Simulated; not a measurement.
## Single-point calculation of K

- system: K (Pm-3m, 1 atom in the cell)
- method: DFT, r2SCAN0, plane waves (500 eV) with PAW, scalar-relativistic, no spin polarisation

The geometry comes from this level: r2SCAN. Figures and captions count atoms from 1; the log counts them from 0 in places.

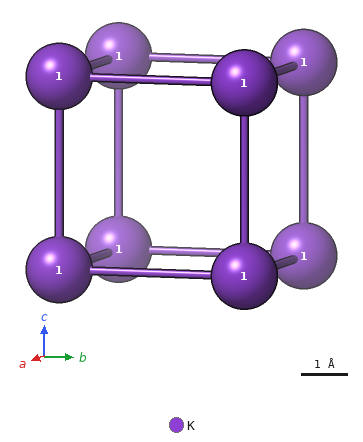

*The structure (ball-and-stick view of the cell of the calculation, seen slightly off an axis; atoms are numbered from 1 in the order of the input).*

Near neighbours in the crystal (not all of them lie inside the picture): K has 6 K at 4.30 Å.

## The input
```yaml
crystal:
  lattice:
    - [4.2986542758, 0.0, 0.0]
    - [0.0, 4.2986542758, 0.0]
    - [0.0, 0.0, 4.2986542758]
  atoms:
    - { symbol: K, position: [0.0, 0.0, 0.0] }
hamiltonian:
  xc: r2scan0
  pseudopotentials:
    kind: paw
    paw:
      K: "pseudopotentials/K.paw"
basis:
  ecutwfc: 500
  fft_grid_basis: typed
kpoints:
  mp_grid: { grid: [4, 4, 4], shift: [0, 0, 0] }
magnetization:
  spin_polarized: false
scf:
  occupations: { method: fermi_dirac, width: 0.1 }
```

Command:
```bash
dft run input.yaml --threads 4 --pin off --max-ram 8192MiB --backend cpu --events-out ev --progress --plain --runs-dir out
```

## What the program printed
```
Engine: dft, aarch64-unknown-linux-gnu
Pseudopotentials: kind: paw
Pseudopotential: K, paw, valence charge 9, recommended cutoff 500 eV (meta_gga), [file]
Functional definition: r2SCAN0
  parameter a = 0.25
  parameter k0 = 0.174
  parameter k1 = 0.065
  parameter a1 = 4.9479
  exchange = (1 - a)*r2scan_x(k0 = k0, k1 = k1, a1 = a1) + a*exact_x
  correlation = r2scan_c
Crystal: 1 atoms, lattice volume = 79.432 Å³
Basis set: ecut = 500 eV, 2007 PW (Γ), exchange–correlation on 128×128×128 points (64 copies of the dense FFT grid, shifted against one another)
Bands: 9, of which v1, the nominal top of the filled ones, is band 5 counted from 1 (4 counted from 0)
Symmetry: 48 space group operations
Space group: Pm-3m (ITA 221), of the structure as read, at distance tolerance 4.3e-5 Å
k-points: 10 of 64
Non-local potential: K, projectors of the file, l = 0: 3, l = 1: 2, l = 2: 2
PAW form: soft (Blöchl's): semilocal exchange-correlation on the pseudo side does not see the compensation charge
PAW frozen core: K, regenerated for the run's functional, and the local potential with it (the file was generated under x = pbe(κ = 0.804, μ = 0.2195149727645171), c = pbe(β = 0.06672455060314922))
PAW one-centre angular grid: K, 302 points (default); XC on 160 Gauss nodes
Initial density: superposition of atomic densities (neutral atoms: chi_scale 0, normalization atom), corrected by the library's trained network
Initial wavefunctions: pseudopotential atomic-orbital guess
Functional: x = r2scan, c = r2scan; τ floored in thin density (d = 2e-4 eV/Å³), warm-up for x = 0.75 r2scan + 0.25 exact, c = r2scan; τ floored in thin density (d = 2e-4 eV/Å³)
SCF iter   1: F=—  HF=-1542.388664 eV  |F-HF|=—  |Δ(HF+E_count)|=         —  Δρ=2.36e-3  dr2=3.48e-3  dr2_τ=1.29e-4  ethr=1.77e-3  ⟨swp⟩=11.4  Hψ=581  notcnv=0
preconditioner: auto → none  [insulator: Δε(μ)=0.295 eV  Ē_g=4.217 eV  σ=0.100 eV  W_gap=0.53  n_scr=6 (ndim 8)  ℏωp=4.2 eV  f_vac=0.000  D(μ)=0.66/eV (n_scr^D=0)]
SCF iter   2: F=—  HF=-1542.388318 eV  |F-HF|=—  |Δ(HF+E_count)|=   3.46e-4  Δρ=1.10e-3  dr2=6.99e-4  dr2_τ=1.65e-5  ethr=3.87e-5  ⟨swp⟩=3.0  Hψ=198  notcnv=0
iter 3 solved again at ethr=2.67e-7 eV; its pass at ethr=7.76e-6 eV (dr2=2.40e-5 eV) is discarded
SCF iter   3: F=—  HF=-1542.389099 eV  |F-HF|=—  |Δ(HF+E_count)|=   7.80e-4  Δρ=1.35e-4  dr2=2.47e-5  dr2_τ=3.49e-7  ethr=2.67e-7  ⟨swp⟩=3.0  Hψ=331  notcnv=0
SCF iter   4: F=—  HF=-1542.389099 eV  |F-HF|=—  |Δ(HF+E_count)|=   6.87e-7  Δρ=3.28e-5  dr2=6.92e-7  dr2_τ=1.37e-7  ethr=2.67e-7  ⟨swp⟩=3.0  Hψ=157  notcnv=0
SCF iter   5: F=—  HF=-1542.389098 eV  |F-HF|=—  |Δ(HF+E_count)|=   9.48e-7  Δρ=6.23e-6  dr2=1.64e-8  dr2_τ=3.57e-9  ethr=7.69e-9  ⟨swp⟩=3.5  Hψ=176  notcnv=0
SCF iter   6: F=—  HF=-1542.389098 eV  |F-HF|=—  |Δ(HF+E_count)|=   7.11e-9  Δρ=9.45e-7  dr2=7.54e-10  dr2_τ=2.70e-10  ethr=1.82e-10  ⟨swp⟩=4.3  Hψ=205  notcnv=0
SCF iter   7: F=-1542.389098 eV  HF=-1542.389098 eV  |F-HF|=7.96e-12  |Δ(HF+E_count)|=  1.77e-11  Δρ=1.96e-7  dr2=1.80e-11  dr2_τ=3.04e-12  ethr=8.38e-12  ⟨swp⟩=3.3  Hψ=179  notcnv=0
SCF 1 converged in 7 iterations: F = -1542.389098 eV  dr2 = 1.80e-11
  greatest PAW one-centre occupation: 0.990 electrons in one spin orbital (limit 2), on the K atom at site 0 (counted from 0), in its partial waves of l = 0
Initial density: handed on by an earlier stage of this run
Initial wavefunctions: those handed on with the density
Functional: x = 0.75 r2scan + 0.25 exact, c = r2scan; τ floored in thin density (d = 2e-4 eV/Å³)
Frozen-core exchange: fock
iter 1 solved again at ethr=1.39e-6 eV; its pass at ethr=1.00e-1 eV (dr2=1.25e-4 eV) is discarded
SCF iter   1: F=—  HF=-1542.301863 eV  |F-HF|=—  |Δ(HF+E_count)|=         —  Δρ=5.47e-4  dr2=3.11e-4  dr2_τ=1.11e-4  ethr=1.39e-6  ⟨swp⟩=9.4  Hψ=612  notcnv=0
preconditioner: auto → none  [insulator: Δε(μ)=0.632 eV  Ē_g=5.144 eV  σ=0.100 eV  W_gap=0.75  n_scr=6 (ndim 8)  ℏωp=4.2 eV  f_vac=0.000  D(μ)=0.29/eV (n_scr^D=0)]
SCF iter   2: F=—  HF=-1542.301728 eV  |F-HF|=—  |Δ(HF+E_count)|=   1.35e-4  Δρ=2.59e-4  dr2=1.87e-4  dr2_τ=1.93e-6  ethr=1.36e-6  ⟨swp⟩=2.6  Hψ=146  notcnv=0
SCF iter   3: F=—  HF=-1542.303050 eV  |F-HF|=—  |Δ(HF+E_count)|=   1.32e-3  Δρ=4.65e-5  dr2=9.90e-6  dr2_τ=6.40e-8  ethr=2.31e-7  ⟨swp⟩=4.0  Hψ=234  notcnv=0
SCF iter   4: F=—  HF=-1542.303041 eV  |F-HF|=—  |Δ(HF+E_count)|=   8.81e-6  Δρ=1.84e-5  dr2=3.05e-6  dr2_τ=1.22e-8  ethr=5.44e-8  ⟨swp⟩=3.0  Hψ=177  notcnv=0
SCF iter   5: F=-1542.303054 eV  HF=-1542.303055 eV  |F-HF|=5.32e-7  |Δ(HF+E_count)|=   1.35e-5  Δρ=1.13e-5  dr2=9.09e-7  dr2_τ=2.06e-10  ethr=9.59e-10  ⟨swp⟩=5.0  Hψ=290  notcnv=0  defer=3
SCF 2 stopped early in 5 iterations: F = -1542.303054 eV  dr2 = 9.09e-7
hybrid outer 1: dexx = +1.461e-3 eV, tail = 2.84e-6 eV
Frozen-core exchange: fock
SCF iter   1: F=—  HF=-1542.303060 eV  |F-HF|=—  |Δ(HF+E_count)|=         —  Δρ=2.22e-5  dr2=1.18e-6  dr2_τ=1.11e-7  ethr=1.58e-7  ⟨swp⟩=5.3  Hψ=260  notcnv=0
preconditioner: auto → none  [insulator: Δε(μ)=0.718 eV  Ē_g=5.174 eV  σ=0.100 eV  W_gap=0.77  n_scr=6 (ndim 8)  ℏωp=4.2 eV  f_vac=0.000  D(μ)=0.27/eV (n_scr^D=0)]
SCF iter   2: F=—  HF=-1542.303059 eV  |F-HF|=—  |Δ(HF+E_count)|=   1.30e-7  Δρ=5.34e-6  dr2=9.75e-7  dr2_τ=6.84e-10  ethr=2.48e-9  ⟨swp⟩=2.9  Hψ=150  notcnv=0
SCF iter   3: F=—  HF=-1542.303073 eV  |F-HF|=—  |Δ(HF+E_count)|=   1.31e-5  Δρ=1.65e-5  dr2=2.65e-7  dr2_τ=3.97e-8  ethr=2.63e-10  ⟨swp⟩=4.7  Hψ=269  notcnv=0  defer=1
SCF iter   4: F=-1542.303072 eV  HF=-1542.303072 eV  |F-HF|=1.97e-8  |Δ(HF+E_count)|=   1.01e-7  Δρ=6.18e-6  dr2=6.72e-8  dr2_τ=9.99e-9  ethr=2.63e-10  ⟨swp⟩=3.3  Hψ=201  notcnv=0
SCF 3 converged in 4 iterations: F = -1542.303072 eV  dr2 = 6.72e-8
hybrid outer 2: dexx = +5.819e-7 eV, tail = 1.61e-7 eV, Δε = 3.30e-3 eV (about 7.05e-4 eV left of the loop's levels)
Frozen-core exchange: fock
iter 1 solved again at ethr=1.01e-7 eV; its pass at ethr=1.00e-1 eV (dr2=9.12e-6 eV) is discarded
SCF iter   1: F=—  HF=-1542.302812 eV  |F-HF|=—  |Δ(HF+E_count)|=         —  Δρ=6.30e-5  dr2=7.76e-5  dr2_τ=2.57e-8  ethr=1.01e-7  ⟨swp⟩=3.8  Hψ=303  notcnv=0
preconditioner: auto → none  [insulator: Δε(μ)=0.653 eV  Ē_g=5.176 eV  σ=0.100 eV  W_gap=0.70  n_scr=6 (ndim 8)  ℏωp=4.2 eV  f_vac=0.000  D(μ)=0.26/eV (n_scr^D=0)]
iter 2 solved again at ethr=2.20e-10 eV; its pass at ethr=1.01e-7 eV (dr2=1.98e-8 eV) is discarded
SCF iter   2: F=—  HF=-1542.302993 eV  |F-HF|=—  |Δ(HF+E_count)|=   1.81e-4  Δρ=4.31e-6  dr2=2.60e-5  dr2_τ=2.30e-8  ethr=2.20e-10  ⟨swp⟩=4.8  Hψ=435  notcnv=0  defer=3
SCF iter   3: F=—  HF=-1542.303080 eV  |F-HF|=—  |Δ(HF+E_count)|=   8.75e-5  Δρ=4.89e-5  dr2=6.91e-6  dr2_τ=3.41e-8  ethr=2.20e-10  ⟨swp⟩=5.3  Hψ=285  notcnv=0  defer=1
SCF iter   4: F=—  HF=-1542.303069 eV  |F-HF|=—  |Δ(HF+E_count)|=   1.15e-5  Δρ=1.81e-5  dr2=1.73e-6  dr2_τ=8.38e-9  ethr=2.20e-10  ⟨swp⟩=5.2  Hψ=322  notcnv=0  defer=1
SCF iter   5: F=—  HF=-1542.303069 eV  |F-HF|=—  |Δ(HF+E_count)|=   6.66e-8  Δρ=3.85e-6  dr2=9.44e-7  dr2_τ=1.54e-10  ethr=2.20e-10  ⟨swp⟩=3.7  Hψ=231  notcnv=0  defer=1
Mixer restart at iter 5: flushing history
SCF iter   6: F=-1542.303072 eV  HF=-1542.303073 eV  |F-HF|=6.95e-7  |Δ(HF+E_count)|=   4.16e-6  Δρ=1.04e-5  dr2=3.73e-7  dr2_τ=7.09e-10  ethr=2.20e-10  ⟨swp⟩=4.9  Hψ=227  notcnv=0  defer=1
SCF 4 stopped early in 6 iterations: F = -1542.303072 eV  dr2 = 3.73e-7
hybrid outer 1: dexx = +6.335e-4 eV, tail = 7.52e-7 eV
Frozen-core exchange: fock
SCF iter   1: F=—  HF=-1542.303073 eV  |F-HF|=—  |Δ(HF+E_count)|=         —  Δρ=2.63e-6  dr2=1.43e-8  dr2_τ=3.50e-10  ethr=4.18e-8  ⟨swp⟩=4.0  Hψ=224  notcnv=0
preconditioner: auto → none  [insulator: Δε(μ)=0.720 eV  Ē_g=5.175 eV  σ=0.100 eV  W_gap=0.77  n_scr=6 (ndim 8)  ℏωp=4.2 eV  f_vac=0.000  D(μ)=0.27/eV (n_scr^D=0)]
SCF iter   2: F=-1542.303073 eV  HF=-1542.303073 eV  |F-HF|=7.15e-10  |Δ(HF+E_count)|=   5.69e-9  Δρ=1.26e-6  dr2=2.40e-9  dr2_τ=5.61e-11  ethr=1.53e-10  ⟨swp⟩=3.3  Hψ=160  notcnv=0  defer=3
SCF 5 converged in 2 iterations: F = -1542.303073 eV  dr2 = 2.40e-9
hybrid outer 2: dexx = +5.120e-9 eV, tail = 5.01e-9 eV, Δε = 7.68e-4 eV (about 8.46e-4 eV left of the loop's levels)
exact exchange: an outer loop of this run ended on a state whose frontier levels can be filled otherwise, and a further loop was made from that state with electrons moved between them. It converged no lower than the two loops' stops tell apart, in 8 SCF iterations, so its state is not used
Frozen-core exchange: fock
iter 1 solved again at ethr=5.57e-7 eV; its pass at ethr=1.00e-1 eV (dr2=5.01e-5 eV) is discarded
SCF iter   1: F=—  HF=-1542.302327 eV  |F-HF|=—  |Δ(HF+E_count)|=         —  Δρ=1.45e-4  dr2=2.24e-4  dr2_τ=4.47e-7  ethr=5.57e-7  ⟨swp⟩=3.2  Hψ=288  notcnv=0
preconditioner: auto → none  [insulator: Δε(μ)=0.704 eV  Ē_g=5.173 eV  σ=0.100 eV  W_gap=0.73  n_scr=6 (ndim 8)  ℏωp=4.2 eV  f_vac=0.000  D(μ)=0.26/eV (n_scr^D=0)]
SCF iter   2: F=—  HF=-1542.302214 eV  |F-HF|=—  |Δ(HF+E_count)|=   1.13e-4  Δρ=5.45e-5  dr2=2.13e-4  dr2_τ=7.96e-8  ethr=5.57e-7  ⟨swp⟩=2.7  Hψ=147  notcnv=0
SCF iter   3: F=—  HF=-1542.302743 eV  |F-HF|=—  |Δ(HF+E_count)|=   5.30e-4  Δρ=3.91e-5  dr2=1.08e-4  dr2_τ=3.34e-8  ethr=8.42e-8  ⟨swp⟩=3.0  Hψ=167  notcnv=0
SCF iter   4: F=—  HF=-1542.303129 eV  |F-HF|=—  |Δ(HF+E_count)|=   3.86e-4  Δρ=1.11e-4  dr2=3.43e-5  dr2_τ=1.92e-7  ethr=5.01e-8  ⟨swp⟩=3.5  Hψ=158  notcnv=0
iter 5 solved again at ethr=1.35e-9 eV; its pass at ethr=5.01e-8 eV (dr2=1.21e-7 eV) is discarded
SCF iter   5: F=-1542.303064 eV  HF=-1542.303065 eV  |F-HF|=4.40e-7  |Δ(HF+E_count)|=   6.45e-5  Δρ=8.59e-6  dr2=1.78e-6  dr2_τ=2.33e-9  ethr=1.35e-9  ⟨swp⟩=2.8  Hψ=384  notcnv=0  defer=2
SCF 6 stopped early in 5 iterations: F = -1542.303064 eV  dr2 = 1.78e-6
hybrid outer 1: dexx = +2.613e-3 eV, tail = 4.04e-6 eV
Frozen-core exchange: fock
SCF iter   1: F=—  HF=-1542.303071 eV  |F-HF|=—  |Δ(HF+E_count)|=         —  Δρ=6.31e-6  dr2=8.72e-7  dr2_τ=5.79e-10  ethr=1.99e-7  ⟨swp⟩=3.8  Hψ=234  notcnv=0
preconditioner: auto → none  [insulator: Δε(μ)=0.715 eV  Ē_g=5.174 eV  σ=0.100 eV  W_gap=0.76  n_scr=6 (ndim 8)  ℏωp=4.2 eV  f_vac=0.000  D(μ)=0.27/eV (n_scr^D=0)]
SCF iter   2: F=—  HF=-1542.303072 eV  |F-HF|=—  |Δ(HF+E_count)|=   1.38e-6  Δρ=4.33e-6  dr2=3.06e-7  dr2_τ=5.33e-10  ethr=1.33e-9  ⟨swp⟩=3.6  Hψ=163  notcnv=0  defer=1
SCF iter   3: F=—  HF=-1542.303073 eV  |F-HF|=—  |Δ(HF+E_count)|=   6.56e-7  Δρ=4.60e-6  dr2=5.91e-8  dr2_τ=5.82e-10  ethr=6.16e-10  ⟨swp⟩=3.2  Hψ=171  notcnv=0  defer=3
iter 4 solved again at ethr=1.00e-12 eV; its pass at ethr=6.16e-10 eV (dr2=5.14e-11 eV) is discarded
SCF iter   4: F=-1542.303073 eV  HF=-1542.303073 eV  |F-HF|=7.80e-11  |Δ(HF+E_count)|=   1.09e-7  Δρ=3.02e-7  dr2=1.72e-9  dr2_τ=2.01e-12  ethr=1.00e-12  ⟨swp⟩=4.0  Hψ=348  notcnv=0
eigensolver tolerance schedule calibrated: the retry pair's looser diagonalisation under-reported the residual by θ = 0.32 (0.12/decade); ethr = c·dr2/N_el runs at the constant in force after the calibration composes with the one it found (an armed cap, an earlier calibration), c = 7.6e-2
SCF 7 converged in 4 iterations: F = -1542.303073 eV  dr2 = 1.72e-9
```

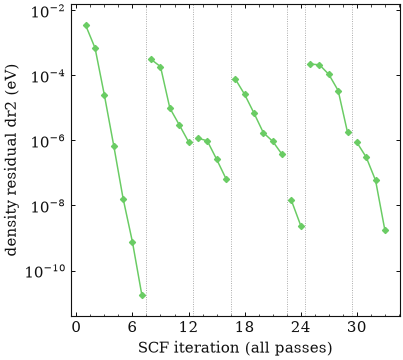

*Convergence of the self-consistent field: density residual dr2 against the SCF iteration. The run starts with a semilocal functional; after that each stretch between dotted lines is one SCF of the hybrid functional between two exact rebuilds of the exchange operator by the outer loop. Early passes are stopped at a loose threshold.*

The 7 passes take 2 to 7 iterations each, 33 in all.

```
hybrid outer 2: dexx = +5.514e-6 eV, tail = 8.48e-9 eV, Δε = 8.74e-3 eV (about 2.91e-4 eV left of the loop's levels)
exact exchange: an outer loop of this run ended on a state whose frontier levels can be filled otherwise, and a further loop was made from that state with electrons moved between them. It converged no lower than the two loops' stops tell apart, in 9 SCF iterations, so its state is not used
hybrid SCF converged: 2 outer / 9 inner (+7 warm-up), last move |dexx| = 5.82e-7 eV, tail = 1.61e-7 eV
Stability not checked: this state was not tested for a lower state beside it, because the functional holds exact exchange (a hybrid, or Hartree-Fock), whose exchange loop this test does not read (fock_operator; see scf.lower_state_search)
Free energy (F): -1542.303073 eV
Frozen-core exchange: fock
Harris-Foulkes:  -1542.303073 eV  (|F-HF|=1.97e-8)
Internal energy: -1542.293926 eV  (E = F + TS)
E sigma→0 (E₀):  -1542.298499 eV
Entropy (-TS):   -0.009147 eV (-9.147 meV/atom)
Fermi energy:    1.696902 eV
--- Per-component energies (eV) ---
  E_band       = -170.861254
  E_kinetic    = 252.071182
  E_local      = -783.448636  (includes V_loc(G=0)·N_el)
  E_nonlocal   = 12.857577
  E_hartree    = 281.390235
  E_xc         = -101.669963
  E_vxc        = -138.995057  (∫ρ·V_xc dr)
  E_exx        = -27.106782  (= α·E_x^exact, valence–valence)
  E_paw        = -791.196257  (= ΣΔE_a)
  E_vpaw       = -29.213955  (= ΣTr[D̂ρ^β])
  E_aug_tail   = -0.000002  (compensation charges beyond the density's cutoff)
  E_vtau       = 7.296999  (kinetic-family band-sum trace: ∫τ·v_τ [+ j·A + Jᵃ·Aᵃ] dr)
  E_ewald      = -384.927711
  E_core_change = -0.263569  (= ΣΔE_core)
  E_smearing   = -0.009147  (= −TS)
  E_closure    = -0.000000  (closes the sum)
  Σ components = -1542.303073   (vs F -1542.303073, Δ=0.00e0)
--- Band table (eV; the first three rows and the last of 10) ---
  k-point 0: bands = ["-35.1947", "-16.7635", "-16.7635", "-16.7635", "-1.4270", "5.5015", "5.5015"]
  k-point 1: bands = ["-35.1925", "-16.8084", "-16.7597", "-16.7597", "-0.6766", "4.3689", "5.8201"]
  k-point 2: bands = ["-35.1903", "-16.8527", "-16.7555", "-16.7555", "1.4939", "1.5746", "6.2550"]
  k-point 9: bands = ["-35.1820", "-16.8285", "-16.8285", "-16.8285", "4.6578", "4.6578", "4.6578"]
  guard bands above this table: 2 of the run's 9 bands. The solve was not asked for them (output.publish_guard_bands: true or output.eigenvalues: true publishes all)
```

## Key numbers

- outcome: converged
- space group (tolerance 0.01 Å): Pm-3m (221)
- electrons treated: 9
- free energy: −1542.3031 eV
- Fermi energy: 1.697 eV
- hardware: 4 threads of Arm Neoverse V1, 24 GiB of memory available, shared host
- wall time: 11 s (CPU time 37 s)
- peak memory: 1 GiB
